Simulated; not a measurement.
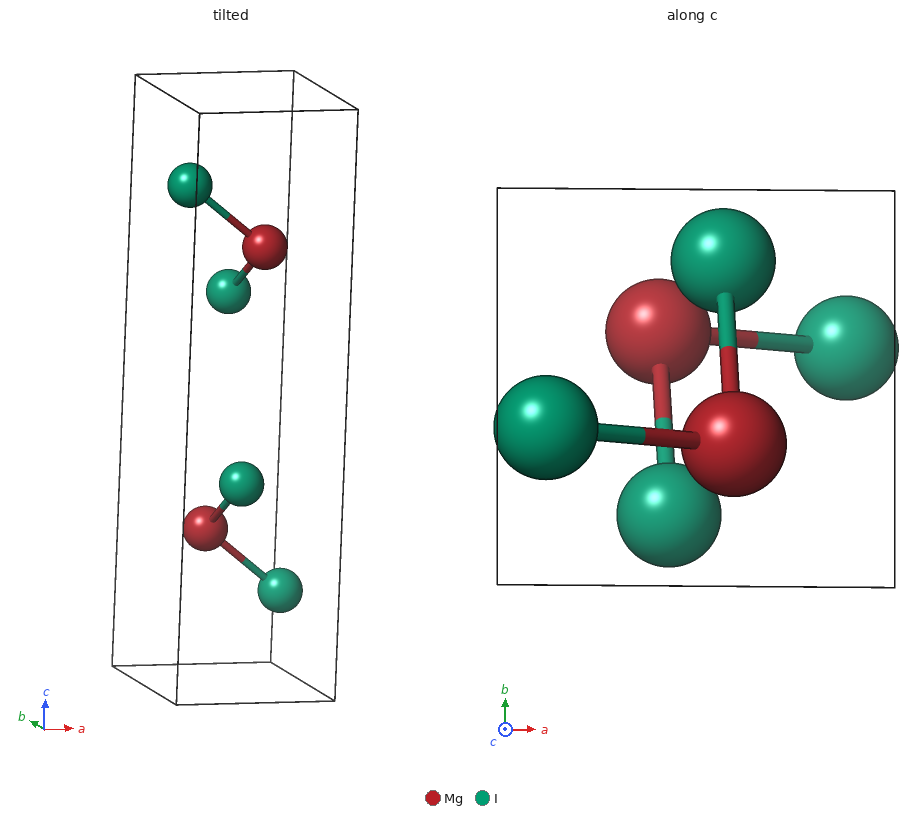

The image is a ball-and-stick drawing of a crystal, viewed slightly off an axis and along the c axis. The edges of the conventional unit cell are marked.

MgI2, space group P-1 (No. 2), a = 4.399 Å, b = 4.401 Å, c = 16.112 Å, α = 95.68°, β = 94.03°, γ = 90.02°. Origin of the cell: a structure type filled with these elements by a generator (whether the compound takes this form wasn't checked). Earlier steps of the study may have refined or changed the cell and positions. It was run through an electronic-structure code as a DFT input.

This one geometry was computed with an electronic-structure code (DFT, plane waves, PAW) at three levels of theory: HSE06, PBE with spin-orbit coupling and PBE.

How does the band gap change with the level of theory?

PBE with spin-orbit coupling: a gap of 3.26 eV, direct; PBE: a gap of 3.34 eV, indirect; HSE06: a gap of 4.36 eV, indirect.

Collect the results in a table.

| level | cutoff (eV) | k-mesh of the run's cell | gap (eV) | pressure (GPa) |
| --- | --- | --- | --- | --- |
| HSE06 | 420 | 4×4×1 | 4.36 | -0.4 |
| PBE with spin-orbit coupling | 420 | 6×6×2 | 3.26 | 0.0 |
| PBE | 420 | 6×6×2 | 3.34 | 0.0 |

Gaps are taken on the k-mesh or band path of each run.

Wall time of the runs with 6 atoms in the input: PBE single point, 63 s; PBE single point with spin-orbit coupling, 4.8 min; HSE06 single point, 7 min. They ran on 4 threads of Arm Neoverse V1. The times give a sense of scale, and aren't a controlled comparison. The hosts were shared with other jobs. The program was a development build.
